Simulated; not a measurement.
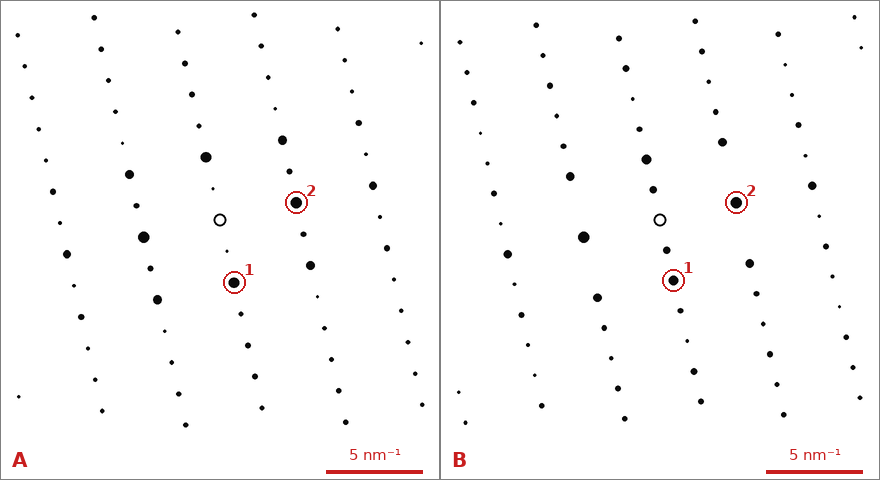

Kinematic electron diffraction patterns (200 kV, B = 0.5 Å², same scale) along [1-10] of the run's own cell, for the start and the end of one relaxation of CaHF with DFT, PAW plane waves, r2scan. k mesh 7×7×4. The start is a generated model structure, and the relaxation ends in the nearest stationary point of its symmetry, not necessarily the ground state. Spot 1 is 0 0 -2 and spot 2 is 1 1 0 in both.

Start structure:

```
F H Ca
1.0
     3.44296    0.00000    0.00000
     0.00000    3.44296    0.00000
     0.00000    0.00000    6.12371
F H Ca
2 2 2
Direct
  0.25000 0.25000 0.64950
  0.75000 0.75000 0.35050
  0.75000 0.25000 0.00000
  0.25000 0.75000 0.00000
  0.25000 0.25000 0.19490
  0.75000 0.75000 0.80510
```

Which pattern belongs to the start structure, and which to the relaxed one?

B is the start: its cell gives d(1) = 3.062 Å, d(2) = 2.435 Å and an angle of 90.0°. A is the relaxed structure, with d(1) = 2.959 Å (-3.4 %), d(2) = 2.425 Å (-0.4 %) and 90.0°.

Name reflections whose intensity changes strongly on relaxation.

1 1 -1 comes into sight; 0 0 1 goes from 20 to 0.055 % of the strongest spot; 0 0 5 goes from 12 to 5.3 % of the strongest spot.

What did the relaxation do to the structure and the energy?

The volume changed by -4.1 % to 11.60 Å³ an atom; with the mean shift removed, the atoms moved by up to 0.25 Å relative to the cell; the space group stayed P4/nmm (No. 129); the free energy fell by 130 meV an atom. Relaxed cell: a = 3.430 Å, b = 3.430 Å, c = 5.917 Å, α = 90.00°, β = 90.00°, γ = 90.00°.

Run time: the run behind this (6 atoms in its input) took 45 s on 2 threads (processor not recorded). Launch command: `dft run input.yaml --threads 2 --pin off --max-ram 2560MiB --backend cpu --events-out ev --progress --plain --runs-dir out`. The program was a development build.
